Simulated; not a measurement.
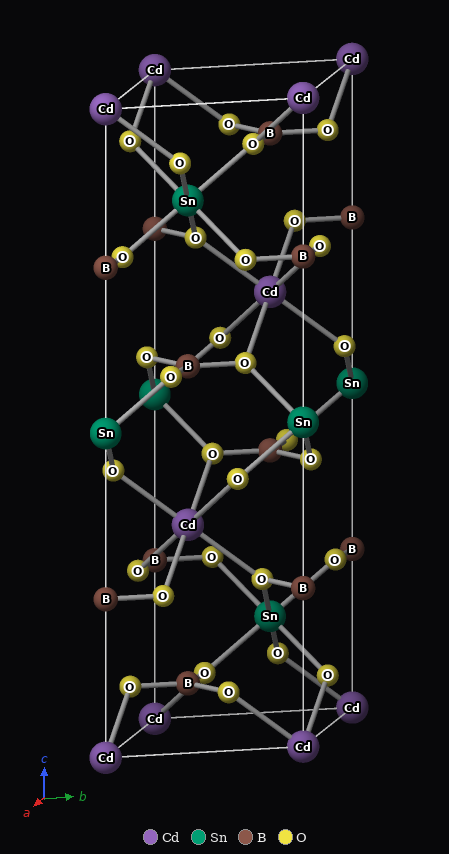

Ball-and-stick drawing of the structure, looking slightly off an axis. One conventional unit cell is framed, with atoms on its boundary repeated. Cell: a = 4.94 Å, b = 4.94 Å, c = 15.91 Å, α = 90.00°, β = 90.00°, γ = 120.00°.

Where the cell comes from: a generated cell, made by putting these elements into a known structure type (the compound may or may not exist in this form). No relaxation was applied. It went into a calculation with the program.

> What is this?

Its composition is CdSnB$_{2}$O$_{6}$. The symmetry is that of R-3 (No. 148), on a rhombohedral (trigonal R) lattice. The cell comprises 3 formula units: 3 Cd, 3 Sn, 6 B, 18 O. The Cd atoms are each bonded to six O in an octahedral arrangement at about 2.3 Å. Around each Sn lie six O in an octahedral arrangement at about 2.1 Å. About every B there are three O in a trigonal planar arrangement at about 1.4 Å. About every O there is one Sn, one B and one Cd in a distorted trigonal planar arrangement (about 2.1 Å to Sn, 1.4 Å to B, 2.3 Å to Cd). The bonds build a three-dimensional framework.

The calculation used an electronic-structure code, DFT, PAW plane waves, PBE, with 420 eV cutoff, k-points about 0.28 Å⁻¹ apart, Fermi-Dirac smearing of 0.058 eV, no spin polarisation.

> What is the electronic character?

A semiconductor at this level, with a gap of 2.36 eV on the k-mesh.

> What net charge does each kind of atom have (Bader)?

Cd +1.37 e; Sn +2.46 e; B +2.31 e; O -1.41 e.

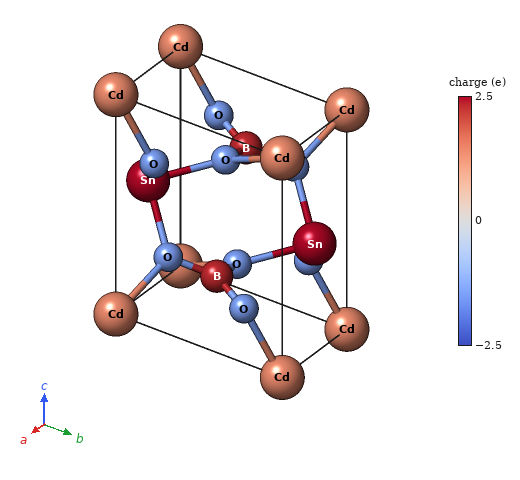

The atoms coloured by those charges. The run's cell of 10 atoms is drawn, so axes and origin can differ from the first picture.

> Does this geometry sit at a stationary point of the energy?

No. The largest force is 1.49 eV/Å, on O. The pressure is -6.9 GPa, so the cell would contract. The stress isn't hydrostatic: its largest component is 10.1 GPa in size.

Timing: the run behind this (10 atoms in its input) needed 1.9 min of wall time on one thread (processor not recorded). The program was a development build.
